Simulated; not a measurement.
## Single-point calculation of NiGe

System: NiGe (2 atoms in the cell).
Method: DFT r2SCAN, scalar-relativistic, plane waves, PAW, spin-polarised.

The structure was built on a prototype by a generator; it need not be a known phase.

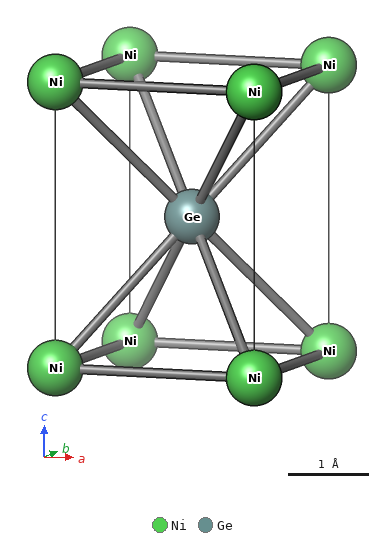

Figure 1. The structure as given in the input (ball-and-stick view of the cell of the calculation, seen slightly off an axis). An atom can appear more than once, as a periodic image.

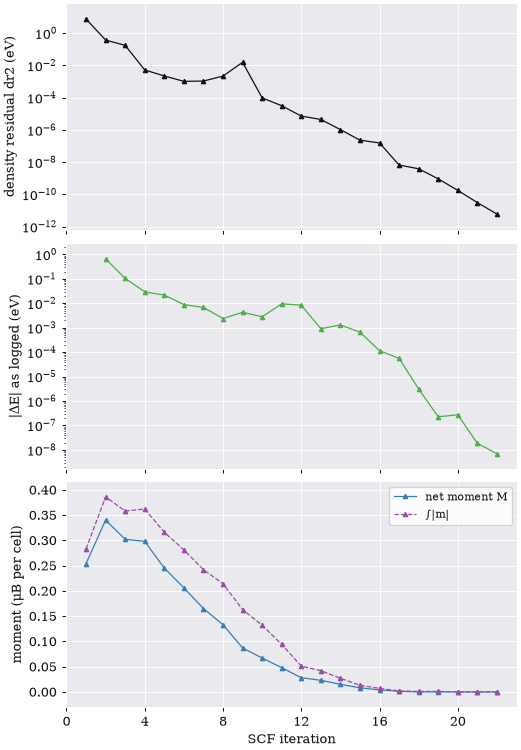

Figure 2. Convergence of the self-consistent field: density residual dr2, size of the energy change and magnetic moment against the SCF iteration. The residual falls unevenly and jumps up by a factor of two or more 2 times on the way down. The net moment goes from 0.3 to 0.0 μB per cell, and ∫|m| falls to zero.

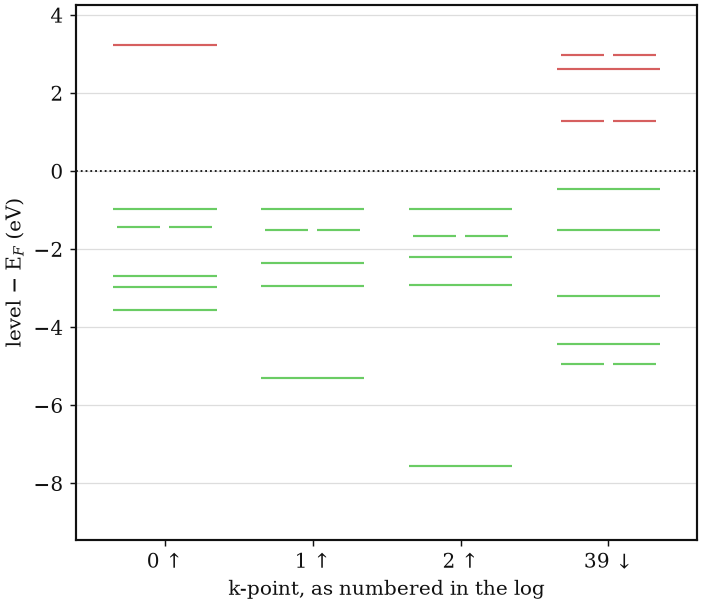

Figure 3. Kohn–Sham levels near the Fermi level (dotted) at the few k-points that the log prints; levels within 0.02 eV of each other stand side by side. The system is metallic on the full mesh.

The input that produced these results follows, with the program's output.

The input
```yaml
crystal:
  lattice:
    - [2.6719410039, 0.0, 0.0]
    - [0.0, 2.6719410039, 0.0]
    - [0.0, 0.0, 3.6338397653]
  atoms:
    - { symbol: Ni, position: [0.0, 0.0, 0.0], spin: 1.0 }
    - { symbol: Ge, position: [0.5, 0.5, 0.5] }
basis:
  ecutwfc: 500
kpoints:
  mp_grid: { grid: [6, 6, 6] }
hamiltonian:
  xc: r2scan
scf:
  occupations: { method: gaussian, width: 0.1 }
  lower_state_search: "off"
output:
  forces: true
  stress: true
  eigenvalues: true
  populations: true
magnetization:
  spin_polarized: true
```

Launch command:
```bash
dft run input.yaml --threads 1 --pin off --max-ram 2560MiB --backend cpu --events-out ev --progress --plain --runs-dir out
```

Output
```
Engine: dft, x86_64-unknown-linux-gnu
Pseudopotentials: kind: paw
Pseudopotential: Ni, paw, valence charge 18, recommended cutoff 500 eV (meta_gga), Ni.paw
Pseudopotential: Ge, paw, valence charge 14, recommended cutoff 500 eV (meta_gga), Ge.paw
Functional definition: r2SCAN
  parameter k0 = 0.174
  parameter k1 = 0.065
  parameter a1 = 4.9479
  exchange = r2scan_x(k0 = k0, k1 = k1, a1 = a1)
  correlation = r2scan_c
Crystal: 2 atoms, lattice volume = 25.943 Å³
Basis set: ecut = 500 eV, 657 PW (Γ), exchange–correlation on 80×80×108 points (64 copies of the dense FFT grid, shifted against one another)
Bands: 21, of which v1, the nominal top of the filled ones, is band 16 counted from 1 (15 counted from 0)
Symmetry: 16 space group operations
Space group: P4/mmm (ITA 123), of the structure as read, at distance tolerance 3.0e-5 Å
Magnetic group: BNS 123.339 (UNI 999), of the structure as read, at distance tolerance 3.0e-5 Å
k-points: 40 of 216
Non-local potential: Ni, projectors of the file, l = 0: 3, l = 1: 2, l = 2: 3, l = 3: 1
Non-local potential: Ge, projectors of the file, l = 0: 2, l = 1: 2, l = 2: 3, l = 3: 1
PAW form: soft (Blöchl's): semilocal exchange-correlation on the pseudo side does not see the compensation charge
PAW frozen core: Ni, regenerated for the run's functional (the file was generated under x = pbe(κ = 0.804, μ = 0.2195149727645171), c = pbe(β = 0.06672455060314922))
PAW frozen core: Ge, regenerated for the run's functional (the file was generated under x = pbe(κ = 0.804, μ = 0.2195149727645171), c = pbe(β = 0.06672455060314922))
PAW one-centre angular grid: Ni, 590 points (default); XC on 160 Gauss nodes
PAW one-centre angular grid: Ge, 590 points (default); XC on 160 Gauss nodes
Initial density: superposition of atomic densities (chi_scale 0.1, normalization cell)
Starting moments: Σ|m| = 1 μB on 1 of 2 sites
Initial wavefunctions: pseudopotential atomic-orbital guess
Functional: x = r2scan, c = r2scan; τ floored in thin density (d = 2e-4 eV/Å³)
SCF iter   1: F=-10142.500070 eV  HF=-10148.729584 eV  |F-HF|=6.23e0  |Δ(HF+E_count)|=         —  Δρ=1.56e-1 (↑3.77e-2 ↓1.56e-1)  dr2=7.58e0  dr2_τ=2.71e-2  dr2_m=9.37e-1  M=0.254 μB ∫|m|=0.283 μB  β_m=0.30  ethr=3.10e-3  ⟨swp⟩=4.3  Hψ=6699  notcnv=0
preconditioner: auto → none  [metal: Δε(μ)=0.032 eV  Ē_g=19.614 eV  σ=0.100 eV  W_gap=0.18  n_scr=6 (ndim 8)  ℏωp=35.7 eV  f_vac=0.000  D(μ)=1.41/eV (n_scr^D=14)  sad-step TF]
SCF iter   2: F=-10147.775128 eV  HF=-10148.066666 eV  |F-HF|=2.92e-1  |Δ(HF+E_count)|=   6.63e-1  Δρ=4.03e-2 (↑3.61e-2 ↓4.03e-2)  dr2=3.77e-1  dr2_τ=6.28e-3  dr2_m=2.84e-1  M=0.340 μB ∫|m|=0.386 μB  β_m=0.30  ethr=3.10e-3  ⟨swp⟩=2.9  Hψ=4335  notcnv=0  defer=63  κ⁻¹=1.0e0(r=1)
SCF iter   3: F=-10147.874356 eV  HF=-10147.963068 eV  |F-HF|=8.87e-2  |Δ(HF+E_count)|=   1.04e-1  Δρ=3.64e-2 (↑2.25e-2 ↓3.64e-2)  dr2=1.76e-1  dr2_τ=9.43e-4  dr2_m=1.83e-1  M=0.302 μB ∫|m|=0.358 μB  β_m=0.30  ethr=1.18e-3  ⟨swp⟩=2.5  Hψ=3197  notcnv=0  defer=60  κ⁻¹=1.4e-2(r=2)
SCF iter   4: F=-10147.959365 eV  HF=-10147.933612 eV  |F-HF|=2.58e-2  |Δ(HF+E_count)|=   2.95e-2  Δρ=2.18e-2 (↑2.18e-2 ↓1.78e-2)  dr2=5.26e-3  dr2_τ=4.30e-4  dr2_m=8.99e-2  M=0.298 μB ∫|m|=0.362 μB  β_m=0.30  ethr=5.51e-4  ⟨swp⟩=2.2  Hψ=2726  notcnv=0  defer=60  κ⁻¹=2.4e-4(r=3)
SCF iter   5: F=-10147.967458 eV  HF=-10147.955191 eV  |F-HF|=1.23e-2  |Δ(HF+E_count)|=   2.16e-2  Δρ=2.01e-2 (↑1.70e-2 ↓2.01e-2)  dr2=2.23e-3  dr2_τ=3.78e-4  dr2_m=8.11e-2  M=0.245 μB ∫|m|=0.316 μB  β_m=0.30  ethr=1.64e-5  ⟨swp⟩=2.1  Hψ=4194  notcnv=0  defer=55  κ⁻¹=3.4e-5(r=4)
SCF iter   6: F=-10147.974970 eV  HF=-10147.964062 eV  |F-HF|=1.09e-2  |Δ(HF+E_count)|=   8.87e-3  Δρ=1.75e-2 (↑1.75e-2 ↓1.56e-2)  dr2=1.03e-3  dr2_τ=2.74e-4  dr2_m=6.50e-2  M=0.206 μB ∫|m|=0.281 μB  β_m=0.30  ethr=6.96e-6  ⟨swp⟩=2.1  Hψ=2777  notcnv=0  defer=55  κ⁻¹=3.2e-6(r=5)
SCF iter   7: F=-10147.978280 eV  HF=-10147.970852 eV  |F-HF|=7.43e-3  |Δ(HF+E_count)|=   6.79e-3  Δρ=1.68e-2 (↑1.45e-2 ↓1.68e-2)  dr2=1.08e-3  dr2_τ=2.45e-4  dr2_m=5.80e-2  M=0.165 μB ∫|m|=0.242 μB  β_m=0.58  ethr=3.23e-6  ⟨swp⟩=2.2  Hψ=2931  notcnv=0  defer=55
Mixer restart at iter 7: flushing history
spin-set hold released at iteration 7 (site moments contracting): the magnetisation degrees of freedom join the quasi-Newton model from the next iteration; the mixer history was flushed
SCF iter   8: F=-10147.980914 eV  HF=-10147.973210 eV  |F-HF|=7.70e-3  |Δ(HF+E_count)|=   2.36e-3  Δρ=1.13e-2 (↑1.13e-2 ↓8.08e-3)  dr2=2.19e-3  dr2_τ=1.03e-4  dr2_m=2.21e-2  M=0.133 μB ∫|m|=0.214 μB  β_m=0.90  ethr=3.23e-6  ⟨swp⟩=2.0  Hψ=3318  notcnv=0  defer=55  κ⁻¹=1.0e0(r=1)
SCF iter   9: F=-10147.973099 eV  HF=-10147.968917 eV  |F-HF|=4.18e-3  |Δ(HF+E_count)|=   4.29e-3  Δρ=8.09e-3 (↑1.49e-3 ↓8.09e-3)  dr2=1.57e-2  dr2_τ=3.00e-5  dr2_m=3.00e-3  M=0.087 μB ∫|m|=0.163 μB  β_m=1.20  ethr=3.23e-6  ⟨swp⟩=2.1  Hψ=3444  notcnv=0  defer=55  κ⁻¹=3.5e-1(r=2)
SCF iter  10: F=-10147.988558 eV  HF=-10147.971726 eV  |F-HF|=1.68e-2  |Δ(HF+E_count)|=   2.81e-3  Δρ=1.87e-3 (↑1.81e-3 ↓1.87e-3)  dr2=9.80e-5  dr2_τ=2.91e-6  dr2_m=6.53e-4  M=0.067 μB ∫|m|=0.132 μB  β_m=1.02  ethr=3.23e-6  ⟨swp⟩=2.0  Hψ=3814  notcnv=0  defer=53  κ⁻¹=9.7e-4(r=3)
SCF iter  11: F=-10147.990571 eV  HF=-10147.981257 eV  |F-HF|=9.31e-3  |Δ(HF+E_count)|=   9.53e-3  Δρ=1.11e-3 (↑9.19e-4 ↓1.11e-3)  dr2=3.17e-5  dr2_τ=1.58e-6  dr2_m=2.02e-4  M=0.048 μB ∫|m|=0.094 μB  β_m=1.15  ethr=3.06e-7  ⟨swp⟩=2.2  Hψ=3083  notcnv=0  defer=53  κ⁻¹=3.9e-4(r=4)
SCF iter  12: F=-10147.992054 eV  HF=-10147.989616 eV  |F-HF|=2.44e-3  |Δ(HF+E_count)|=   8.36e-3  Δρ=6.26e-4 (↑5.36e-4 ↓6.26e-4)  dr2=7.23e-6  dr2_τ=2.14e-7  dr2_m=7.56e-5  M=0.028 μB ∫|m|=0.051 μB  β_m=1.20  ethr=9.90e-8  ⟨swp⟩=3.0  Hψ=4072  notcnv=0  defer=53  κ⁻¹=1.9e-5(r=5)
SCF iter  13: F=-10147.992243 eV  HF=-10147.990529 eV  |F-HF|=1.71e-3  |Δ(HF+E_count)|=   9.12e-4  Δρ=4.60e-4 (↑3.34e-4 ↓4.60e-4)  dr2=4.47e-6  dr2_τ=7.58e-8  dr2_m=3.63e-5  M=0.023 μB ∫|m|=0.042 μB  β_m=1.20  ethr=2.26e-8  ⟨swp⟩=2.1  Hψ=2974  notcnv=0  defer=53  κ⁻¹=1.7e-5(r=6)
SCF iter  14: F=-10147.992481 eV  HF=-10147.991825 eV  |F-HF|=6.56e-4  |Δ(HF+E_count)|=   1.30e-3  Δρ=3.02e-4 (↑2.61e-4 ↓3.02e-4)  dr2=1.05e-6  dr2_τ=3.20e-8  dr2_m=1.85e-5  M=0.015 μB ∫|m|=0.027 μB  β_m=1.20  ethr=1.40e-8  ⟨swp⟩=3.0  Hψ=4052  notcnv=0  defer=53  κ⁻¹=1.0e-5(r=7)
SCF iter  15: F=-10147.992614 eV  HF=-10147.992481 eV  |F-HF|=1.33e-4  |Δ(HF+E_count)|=   6.56e-4  Δρ=1.45e-4 (↑1.45e-4 ↓1.40e-4)  dr2=2.32e-7  dr2_τ=1.01e-8  dr2_m=4.52e-6  M=0.008 μB ∫|m|=0.013 μB  β_m=1.20  ethr=3.28e-9  ⟨swp⟩=3.0  Hψ=4179  notcnv=0  defer=53  κ⁻¹=7.2e-7(r=8)
SCF iter  16: F=-10147.992641 eV  HF=-10147.992596 eV  |F-HF|=4.55e-5  |Δ(HF+E_count)|=   1.15e-4  Δρ=7.85e-5 (↑6.37e-5 ↓7.85e-5)  dr2=1.56e-7  dr2_τ=3.94e-9  dr2_m=1.08e-6  M=0.004 μB ∫|m|=0.007 μB  β_m=1.20  ethr=3.13e-10  ⟨swp⟩=9.1  Hψ=9520  notcnv=0  κ⁻¹=4.7e-7(r=8)
SCF iter  17: F=-10147.992654 eV  HF=-10147.992651 eV  |F-HF|=2.71e-6  |Δ(HF+E_count)|=   5.56e-5  Δρ=1.83e-5 (↑1.75e-5 ↓1.83e-5)  dr2=6.65e-9  dr2_τ=3.01e-10  dr2_m=6.88e-8  M=0.001 μB ∫|m|=0.002 μB  β_m=1.20  ethr=3.13e-10  ⟨swp⟩=4.5  Hψ=9260  notcnv=0  κ⁻¹=7.2e-7(r=8)
SCF iter  18: F=-10147.992655 eV  HF=-10147.992655 eV  |F-HF|=3.99e-7  |Δ(HF+E_count)|=   3.09e-6  Δρ=8.31e-6 (↑8.31e-6 ↓5.11e-6)  dr2=3.90e-9  dr2_τ=5.10e-11  dr2_m=8.33e-9  M=0.000 μB ∫|m|=0.001 μB  β_m=1.20  ethr=2.08e-11  ⟨swp⟩=5.9  Hψ=7611  notcnv=0  κ⁻¹=4.0e-6(r=8)
SCF iter  19: F=-10147.992655 eV  HF=-10147.992655 eV  |F-HF|=2.17e-7  |Δ(HF+E_count)|=   2.27e-7  Δρ=6.97e-6 (↑5.75e-6 ↓6.97e-6)  dr2=9.23e-10  dr2_τ=2.20e-11  dr2_m=9.40e-9  M=0.000 μB ∫|m|=0.001 μB  β_m=0.45  ethr=1.22e-11  ⟨swp⟩=5.0  Hψ=6004  notcnv=0  κ⁻¹=5.6e-6(r=8)
iter 20 did not close the SCF: its close was put off for a magnetic moment that had not settled (scf_convergence_deferred on its scf_iter line)
SCF iter  20: F=-10147.992655 eV  HF=-10147.992655 eV  |F-HF|=2.33e-8  |Δ(HF+E_count)|=   2.73e-7  Δρ=1.80e-6 (↑1.15e-6 ↓1.80e-6)  dr2=1.79e-10  dr2_τ=1.90e-12  dr2_m=4.86e-10  M=-0.000 μB ∫|m|=0.000 μB  β_m=1.20  ethr=2.88e-12  ⟨swp⟩=5.6  Hψ=6986  notcnv=0  κ⁻¹=3.1e-6(r=8)
iter 21 did not close the SCF: its close was put off for a magnetic moment that had not settled (scf_convergence_deferred on its scf_iter line)
SCF iter  21: F=-10147.992655 eV  HF=-10147.992655 eV  |F-HF|=5.87e-9  |Δ(HF+E_count)|=   1.86e-8  Δρ=1.09e-6 (↑8.00e-7 ↓1.09e-6)  dr2=3.12e-11  dr2_τ=8.08e-13  dr2_m=2.01e-10  M=0.000 μB ∫|m|=0.000 μB  β_m=1.20  ethr=1.00e-12  ⟨swp⟩=1.7  Hψ=6215  notcnv=0  κ⁻¹=3.2e-6(r=8)
SCF iter  22: F=-10147.992655 eV  HF=-10147.992655 eV  |F-HF|=8.84e-10  |Δ(HF+E_count)|=   6.92e-9  Δρ=3.76e-7 (↑2.03e-7 ↓3.76e-7)  dr2=6.07e-12  dr2_τ=1.08e-13  dr2_m=1.70e-11  M=0.000 μB ∫|m|=0.000 μB  ethr=1.00e-12  ⟨swp⟩=1.9  Hψ=5275  notcnv=0
WARN: the starting moments were not kept: the SCF closed with an absolute magnetisation of 2.7e-5 μB, where they sum to 1 μB in size (1 site). That is at most 0.1 of that sum. Measured as dr2_m measures the in/out step, that magnetisation stands 1.3e-9 eV from none, at or under the dr2_threshold of 1.0e-7 eV: it is no larger than a step whose dr2_m would equal this threshold. The system may hold no moment; this SCF shows only that its start led to no more than that. To try another start: raise the starting moments (crystal.atoms[].spin, magnetization.per_species, magnetization.initial_magnetization, or on a non-collinear deck that types none of these the spinor_matrix: blocks that start its atoms; where the total moment is fixed, keep their sum and leave initial_magnetization as it is; typed ones take the place of any that the run laid by itself, positive ones on a crystal's lanthanoids without a Hubbard term where scf.initial_density.shell_occupations: [] is typed) or, if the notice of its spin-set hold's release reads "site moments contracting" or "site moments show no strong build", lengthen the hold (scf.mixing.spin_hold: { on: { confirm: 4 } }). Each may lead to a state that holds a moment. A second SCF, from the converged charge density, with the starting moments and any scf.initial_density.shell_occupations laid on it anew, would have followed, and was not run: the deck does not ask for one (magnetization.retry_lost_moments is false, the default). To let it run, set magnetization.retry_lost_moments: true and run the deck again, where that key's refused combinations let it; where memory then withholds it, that run's warning says so.
SCF 1 converged in 22 iterations: F = -10147.992655 eV  dr2 = 6.07e-12
  greatest PAW one-centre occupation: 1.002 electrons in one spin orbital (limit 2), on the Ni atom at site 0 (counted from 0), in its partial waves of l = 1
this state was not tested for a lower state beside it, because the mixer in use, unlike msr1, does not test its closes by its own steps (another_mixer; see scf.mixing.algorithm and scf.lower_state_search)
SCF converged after 22 iterations
Magnetization: 0.0000 μB (16.0000 up, 16.0000 down)
Absolute magnetization: 0.0000 μB (∫|ρ↑−ρ↓|, with the PAW one-centre terms)
Spin contamination: 0.0000 ħ² per cell (⟨S²⟩ above its minimum at these occupations)
Per-site moments (μB) at R_I (Å): [(1.7637023221382635e-5, 1.0812562349587231), (2.768796005021645e-6, 1.0812562349587231)]
Free energy (F): -10147.992655 eV
Harris-Foulkes:  -10147.992655 eV  (|F-HF|=8.84e-10)
Internal energy: -10147.989421 eV  (E = F + TS)
E sigma→0 (E₀):  -10147.991038 eV
Entropy (-TS):   -0.003234 eV (-1.617 meV/atom)
Fermi energy:    16.338842 eV
--- Per-component energies (eV) ---
  E_band       = -394.415439
  E_kinetic    = 396.838476
  E_local      = -5635.389159  (includes V_loc(G=0)·N_el)
  E_nonlocal   = 1069.121887
  E_hartree    = 2424.225977
  E_xc         = -147.689105
  E_vxc        = -184.720644  (∫ρ·V_xc dr)
  E_paw        = -3686.486715  (= ΣΔE_a)
  E_vpaw       = -901.178403  (= ΣTr[D̂ρ^β])
  E_aug_tail   = 0.000251  (compensation charges beyond the density's cutoff)
  E_vtau       = 12.460369  (kinetic-family band-sum trace: ∫τ·v_τ [+ j·A + Jᵃ·Aᵃ] dr)
  E_ewald      = -4567.225200
  E_core_change = -1.385834  (= ΣΔE_core)
  E_smearing   = -0.003234  (= −TS)
  E_closure    = -0.000000  (closes the sum)
  Σ components = -10147.992655   (vs F -10147.992655, Δ=0.00e0)
--- Forces (eV/Å), atoms counted from 1 ---
  atom   1  Ni    -0.00000000     0.00000000     0.00000000
  atom   2  Ge     0.00000000    -0.00000000    -0.00000000
  max |Σ_I F_I| component: 4.98e-29 eV/Å
--- Stress (GPa, compression-positive) ---
        0.013570      -0.000000      -0.000000
       -0.000000       0.013570       0.000000
       -0.000000       0.000000     -12.537326
  P = ⅓ Tr σ = -4.1701 GPa (-41.701 kbar)
--- Band table (eV; the first three rows and the last of 80) ---
  k-point 0 ↑: bands = ["-90.4075", "-49.4474", "-49.2867", "-49.2867", "-9.6577", "-9.4894", "-9.3737", "-9.3737", "-9.3682", "1.8891", "12.7857", "13.3702", "13.6436", "14.9086", "14.9086", "15.3616", "19.5632", "22.7032", "22.7032", "27.1737", "29.6293"]
  k-point 1 ↑: bands = ["-90.4075", "-49.4478", "-49.2867", "-49.2867", "-9.6573", "-9.4851", "-9.3741", "-9.3741", "-9.3681", "2.1605", "11.0539", "13.3875", "13.9946", "14.8260", "14.8260", "15.3618", "21.6492", "23.1236", "23.1236", "27.1349", "29.6775"]
  k-point 2 ↑: bands = ["-90.4075", "-49.4484", "-49.2866", "-49.2866", "-9.6565", "-9.4765", "-9.3748", "-9.3748", "-9.3679", "2.8592", "8.7792", "13.4225", "14.1523", "14.6716", "14.6716", "15.3624", "24.1484", "24.1484", "25.9201", "27.0518", "29.8138"]
  k-point 39 ↓: bands = ["-90.3988", "-49.4380", "-49.3371", "-49.3371", "-9.5656", "-9.4667", "-9.4667", "-9.3246", "-9.2750", "11.3931", "11.3931", "11.9099", "13.1393", "14.8390", "15.8912", "17.6145", "17.6145", "18.9544", "19.3236", "19.3236", "20.6534"]
--- Löwdin populations: 2 sites ---
  site symbol       q [e]    m [muB]
     0     Ni     17.5137     0.0000
     1     Ge     14.3136     0.0000
  spilling = 0.005397 (of n_electrons = 32.000000)
```

File populations.tsv
```
# site	symbol	l	j	q_up	q_dn
# orbitals = lowdin
# n_electrons = 32.000000
# spilling = 0.005397
0	Ni	0_3S	-	0.996261	0.996261
0	Ni	0_4S	-	0.269581	0.269584
0	Ni	1_3P	-	2.998238	2.998238
0	Ni	2_3D	-	4.492762	4.492744
1	Ge	0_4S	-	0.717893	0.717893
1	Ge	1_4P	-	1.440126	1.440121
1	Ge	2_3D	-	4.998803	4.998803
```

Summary

- outcome: converged
- space group (tolerance 0.01 Å): P4/mmm (123)
- electrons treated: 32
- free energy: −10147.9927 eV
- Fermi energy: 16.339 eV
- gap on the k-point mesh: none (metallic)
- net moment of the cell: 0.00 μB
- integrated absolute moment: 0.00 μB
- pressure: −4.17 GPa
- largest force (length of the vector): under 0.001 eV/Å
- hardware: 1 thread of Intel Xeon @ 2.50GHz (Skylake/Cascade Lake), 189 GiB of memory available, shared host
- wall time: 29 s
- peak memory: 0.41 GiB

Remarks

The electronic state found may not be the lowest one. The program warns: starting moments were lost or changed; no lower state was ruled out.
